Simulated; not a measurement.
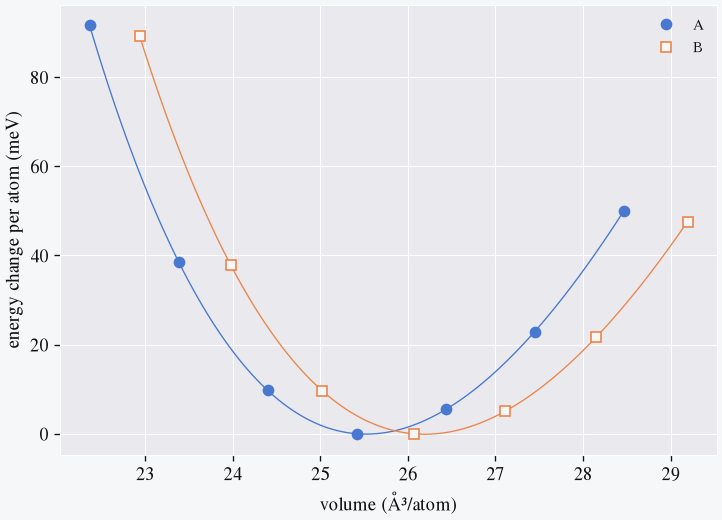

The figure compares two calculations of the energy against volume, each curve from its own zero. The first is for Sn, space group Im-3m (No. 229).

The cell holds 1 atom.

Method: plane-wave DFT, scalar-relativistic PAW made under PBE with cores redone for the functional, no dispersion; the given relaxed cell is scaled uniformly, energy at zero smearing counts from the unscaled cell, pressure at the given Fermi-Dirac smearing is positive in compression. Level: LDA, no spin polarisation.

- wave cutoff: 420 eV
- smearing width: 0.1 eV
- k mesh: 13×13×13

In the second, the level changes from LDA to PBEsol, each curve being scaled from that level's own relaxed cell.

Which of A and B is the second calculation, and what did the change do?

Answer. B. The equilibrium volume rises from 25.52 to 26.19 Å³/atom (+2.6 %) and the bulk modulus falls from 58.3 to 54.8 GPa (−6.0 %).

V0 and the bulk modulus come from third-order Birch–Murnaghan fits.

Cost: 14 timed runs behind this needed 0.69 to 1.4 s of wall time each (median 0.91 s), on 2 threads of Arm Neoverse V1 or Arm Neoverse V2. The hosts were shared with other jobs. The program was a development build.
